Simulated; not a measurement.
System: ZrSe₂, space group P-3m1 (No. 164) (cell built by us, not taken from a database).

Starting cell:
```
Zr Se
1.0
     3.80878    0.00000    0.00000
    -1.90439    3.29850    0.00000
     0.00000    0.00000    6.39708
Zr Se
1 2
Cartesian
  0.0000 0.0000 0.0000
  0.0000 2.1990 1.5624
  1.9044 1.0995 4.8347
```

Computed with an electronic-structure code: plane-wave density functional theory, PAW datasets, Gaussian smearing 0.05 eV: equation of state, the given cell scaled in volume with shape and atoms relaxed at each volume (as far as symmetry leaves them free). Level: r2SCAN, no spin polarisation.

```tsv
setting	value
PAW set	soft_2
wave cutoff	500 eV
k mesh	10×10×6
```

V(given) is 26.79 Å³/atom.

Describe the result: the energy above the given cell, pressure and gap on the k mesh against V/V(given). The V/V(given) takes the values 0.96, 0.98, 1.00, 1.02, 1.04, 1.07.

The energy above the given cell is 3.18 meV/atom at V/V(given) 0.96 and 3.88 meV/atom at 1.07; the lowest computed point is at V/V(given) 1.00 (0.00 meV/atom), and no other minimum shows. The pressure falls from 0.896 GPa at V/V(given) 0.96 to −0.546 GPa at 1.07, and changes sign near 1.00. The gap on the k mesh stays open and runs from 0.639 eV at V/V(given) 0.96 to 0.841 eV at 1.07.

```json
{"V/V(given)": "0.96", "energy above the given cell (meV/atom)": "3.18", "pressure (GPa)": "0.896", "gap on the k mesh (eV)": "0.639"}
{"V/V(given)": "0.98", "energy above the given cell (meV/atom)": "0.82", "pressure (GPa)": "0.451", "gap on the k mesh (eV)": "0.723"}
{"V/V(given)": "1.00", "energy above the given cell (meV/atom)": "0.00", "pressure (GPa)": "0.033", "gap on the k mesh (eV)": "0.758"}
{"V/V(given)": "1.02", "energy above the given cell (meV/atom)": "0.31", "pressure (GPa)": "-0.224", "gap on the k mesh (eV)": "0.786"}
{"V/V(given)": "1.04", "energy above the given cell (meV/atom)": "1.41", "pressure (GPa)": "-0.514", "gap on the k mesh (eV)": "0.818"}
{"V/V(given)": "1.07", "energy above the given cell (meV/atom)": "3.88", "pressure (GPa)": "-0.546", "gap on the k mesh (eV)": "0.841"}
```

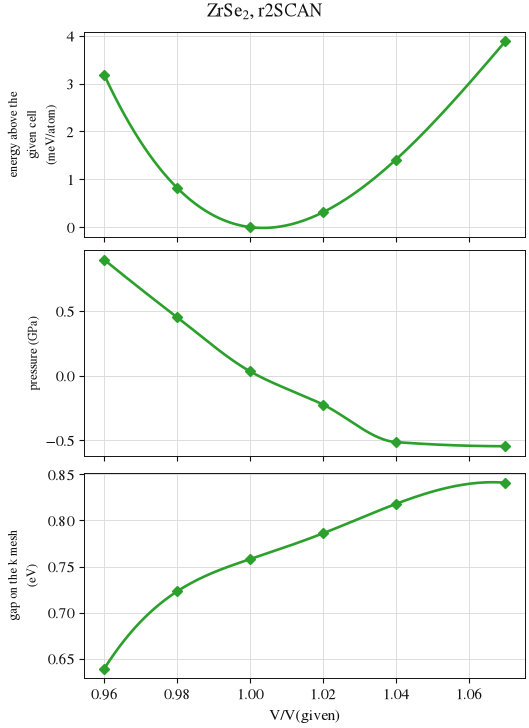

Keep in mind: no dispersion term, layers or molecules are underbound; no fit given, since scatter or the place of the minimum failed its tests.

Wall time of the runs with 3 atoms in the input, where recorded: r2SCAN fixed-volume relaxation (5 runs), 5.8 to 8.7 s each; r2SCAN single point, 9.4 s. They ran on 4 threads of AMD EPYC 9R45 (Zen 5). Launch command: `dft run input.yaml --threads 4 --pin off --max-ram 7168MiB --backend cpu --events-out ev --progress --plain --runs-dir out`. The times give a sense of scale, and aren't a controlled comparison. The hosts were shared, so the times are rough. The program was a development build.
